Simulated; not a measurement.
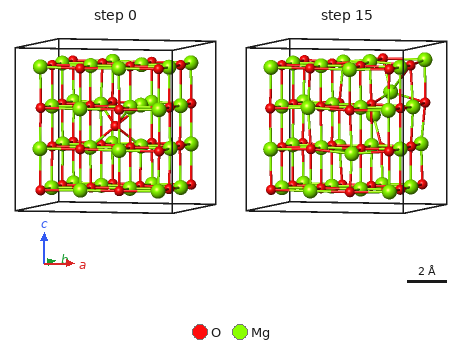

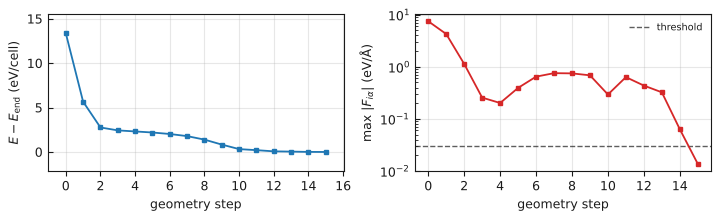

First and last geometry of a relaxation of a defect cell of composition O₃₂Mg₃₃, with the history of the run. A ball-and-stick model of the cell of the calculation (origin shifted), seen from a free direction.

Computed with DFT, PBEsol, PAW, plane waves. Set-up: plane-wave cutoff 420 eV; k-point mesh 1 × 1 × 1; mesh shifted by (0.25, 0.25, 0.25); no spin polarisation; atoms relaxed in a fixed cell; force threshold 0.03 eV/Å; at most 80 steps.

> Read the history and describe the run.

It converged. Over 15 geometry steps the energy falls by 13.381 eV per cell of the calculation. The largest force component goes from 7.5 to 0.014 eV/Å. The atom that moves furthest is an O atom (1.77 Å roughly along [1 1 1]). Largest moves by element: O 1.77 Å, Mg 1.70 Å. The cell stays as it was. Near-neighbour distances that change, for instance: Mg–O 1.819 → 3.595 Å, Mg–Mg 2.105 → 3.698 Å, Mg–O 3.522 → 2.216 Å, Mg–O 3.489 → 2.211 Å. New near contacts form: Mg–O (2.99 → 1.87 Å), Mg–O (3.00 → 1.87 Å), Mg–O (3.49 → 2.21 Å), Mg–O (3.52 → 2.22 Å). Near contacts open: Mg–O (1.82 → 3.59 Å), Mg–O (2.08 → 3.15 Å), Mg–O (2.11 → 3.16 Å). Bond angles that change, for instance: Mg–O–Mg 70.3° → 157.1°, O–Mg–O 123.9° → 179.8°, O–Mg–O 124.5° → 172.2°.

Limits of the set-up: the periodic images lie only 8.4 Å apart, so the values are limited by the cell's size.

The PBEsol relaxation behind this (65 atoms in its input) took 15 s (wall time) on one NVIDIA GB300 GPU, with 8 threads of Arm Neoverse V2. The command was `dft run in.yaml --threads 8 --pin off --max-ram 118750MiB --runs-dir r --events-out ev --progress --plain --backend cuda --devices 0,`. The host was shared, so the time is rough. The program was a development build.
